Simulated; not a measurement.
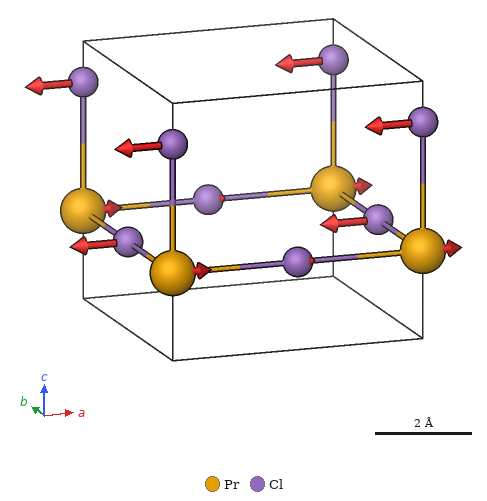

Normal modes of crystalline PrCl3 (a generated structure), at the zone centre. The optical levels lie at 39 (×3), 54 (×3), 210 (×3) cm⁻¹. One mode is drawn. The red arrows give the relative displacements of the atoms. The picture is a ball-and-stick view of the cell of the calculation, seen slightly off an axis.

Method: DFT PBE, scalar-relativistic, plane waves, PAW; 4f electrons in the core of a trivalent norm-conserving potential. Set-up: plane-wave cutoff 660 eV; k-point mesh 4 × 4 × 4; occupations fixed; no spin polarisation.

Frequencies are those without the non-analytic (LO–TO) term.

**Which of these frequencies is the drawn mode's?**

The level at 54 cm⁻¹. This is the T₁u mode (triply degenerate; one member of the set is drawn), optical level 2 of 3, counted from below, infrared-active by symmetry. All motion is along a; it mainly bends the Cl–Pr bonds; the kinetic energy is shared as Cl 70 %, Pr 30 %.

The PBE phonon run behind this took 8.6 min on one thread of Intel Xeon at 2.5 GHz (Skylake/Cascade Lake), with a peak memory of 1.4 GiB. The host was shared with other jobs. The program was a development build.
